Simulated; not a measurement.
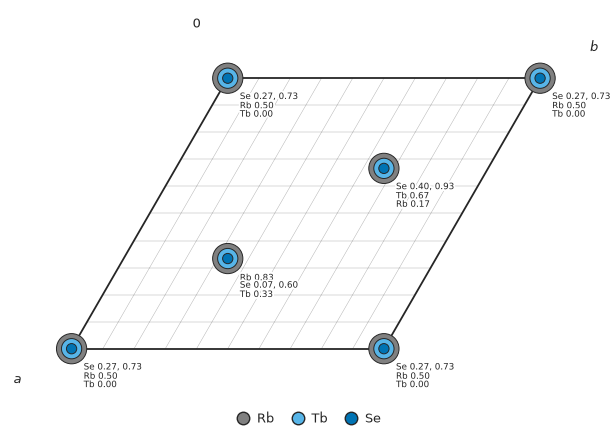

Plan of a unit cell projected along c (a down the page, b across); the numbers are heights as fractions of c, and atoms on the cell's edges are repeated. The grid marks tenths of a and b. Source: the end point of a relaxation at fixed volume with DFT PBEsol, scalar-relativistic, plane waves, PAW. Geometry calculated from the standardised cell; symmetry tolerance 0.002 Å.

a = 4.166 Å, b = 4.166 Å, c = 23.371 Å, α = 90.00°, β = 90.00°, γ = 120.00°.

What does the cell contain?

Answer. 3 Rb, 3 Tb, 6 Se: RbTbSe2, Z = 3.

Which space group?

Answer. No. 166, R-3m, hexagonal axes, rhombohedral (trigonal, hexagonal axes).

Give the independent sites, coordinates to two places.

Answer.
```json
{"atom": "Rb", "site": "3b", "symmetry": "-3m", "x": "0.67", "y": "0.33", "z": "0.83"}
{"atom": "Tb", "site": "3a", "symmetry": "-3m", "x": "0.00", "y": "0.00", "z": "0.00"}
{"atom": "Se", "site": "6c", "symmetry": "3m", "x": "0.33", "y": "0.67", "z": "0.93"}
```

Run time: the PBEsol fixed-volume relaxation behind this (4 atoms in its input) took 78 s (wall time) on 4 threads (processor not recorded). The program was a development build.
